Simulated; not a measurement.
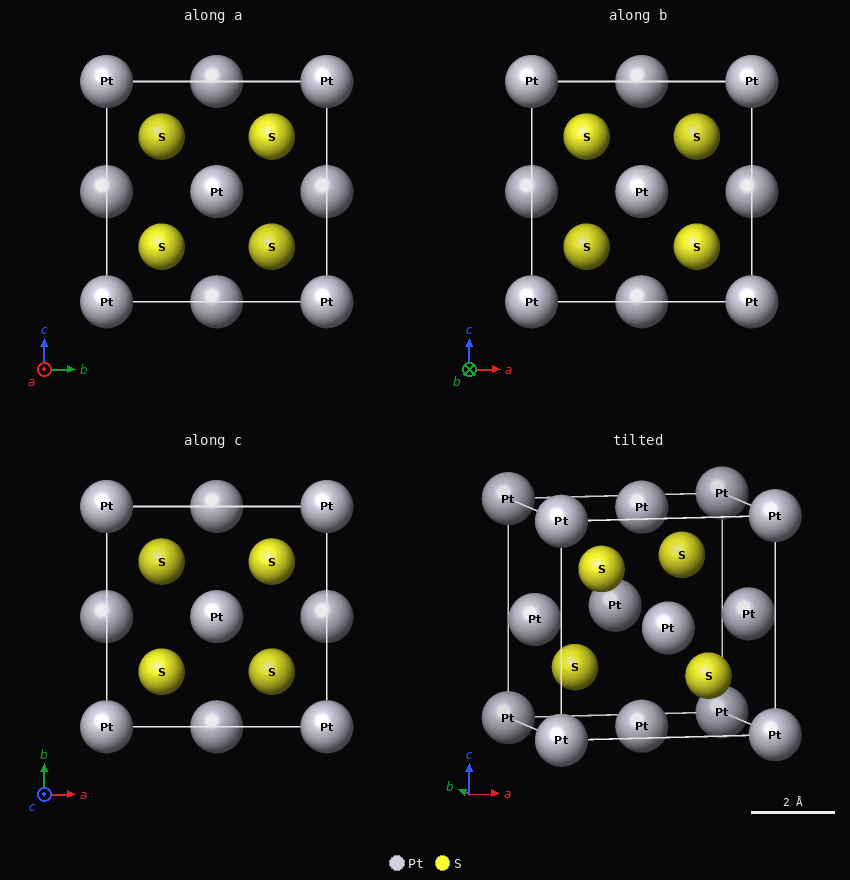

The structure above is drawn in spheres-only style and viewed along the a axis, along the b axis, along the c axis and slightly off an axis. Atoms at the boundary of the conventional unit cell (the box) are drawn once for each face, edge or corner they touch.

Lattice parameters: a = 5.343 Å, b = 5.343 Å, c = 5.343 Å, α = 90.00°, β = 90.00°, γ = 90.00°. Put a along x and b in the xy plane.

> Record the structure as a POSCAR file.

```
Pt S
1.0
     5.343    0.000    0.000
     0.000    5.343    0.000
     0.000    0.000    5.343
Pt S
4 4
Direct
  0.0000 0.0000 0.0000
  0.0000 0.5000 0.5000
  0.5000 0.0000 0.5000
  0.5000 0.5000 0.0000
  0.2500 0.2500 0.7500
  0.2500 0.7500 0.2500
  0.7500 0.2500 0.2500
  0.7500 0.7500 0.7500
```

The initial geometry was a structure type filled with these elements by a generator (whether the compound takes this form wasn't checked). The cell was then strained or its atoms displaced on purpose. It went into a calculation with the program.

At this level of theory the run's own cell isn't at rest (compressed, at 5 GPa), so its distances can differ from those at equilibrium, the more so the softer the solid.

The PBE single point behind this (2 atoms in its input) took 3.9 s (wall time) on 2 threads of Arm Neoverse V2, with a peak memory of 0.35 GiB. The command was `dft run input.yaml --threads 2 --pin off --max-ram 2662MiB --backend cpu --events-out ev --progress --plain --runs-dir out`. The host was shared, and the program was a development build.
